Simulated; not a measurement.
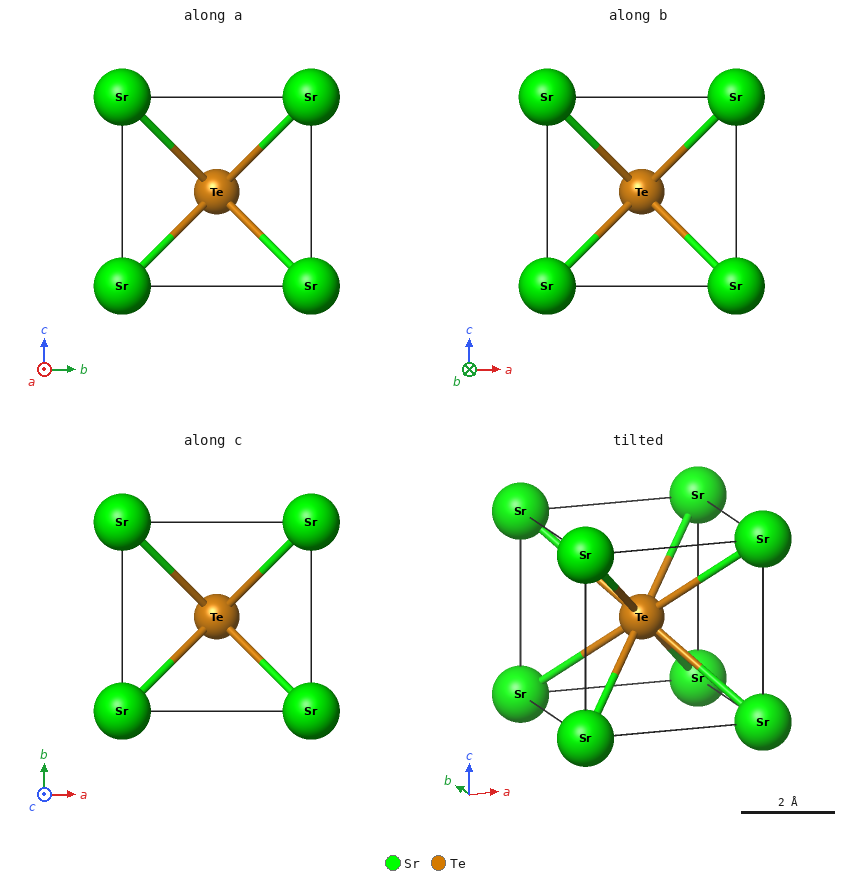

Crystal structure, ball-and-stick style, seen along the a axis, along the b axis, along the c axis and slightly off an axis. The conventional unit cell is outlined; an atom on or near a face, edge or corner is repeated at each equivalent position.

Lattice parameters: a = 4.079 Å, b = 4.079 Å, c = 4.079 Å, α = 90.00°, β = 90.00°, γ = 90.00°. Put a along x and b in the xy plane.

> Give the structure in the form of a POSCAR file.

```
Sr Te
1.0
     4.079    0.000    0.000
     0.000    4.079    0.000
     0.000    0.000    4.079
Sr Te
1 1
Direct
  0.0000 0.0000 0.0000
  0.5000 0.5000 0.5000
```

Origin of the cell: a structure type filled with these elements by a generator (whether the compound takes this form wasn't checked). Earlier steps of the study may have refined or changed the cell and positions. An electronic-structure calculation with the program was run on it.

Run time: the HSE06 single point behind this (2 atoms in its input) took 13 s on 4 threads of Arm Neoverse N1, with a peak memory of 0.9 GiB. The host was shared with other jobs. The program was a development build.
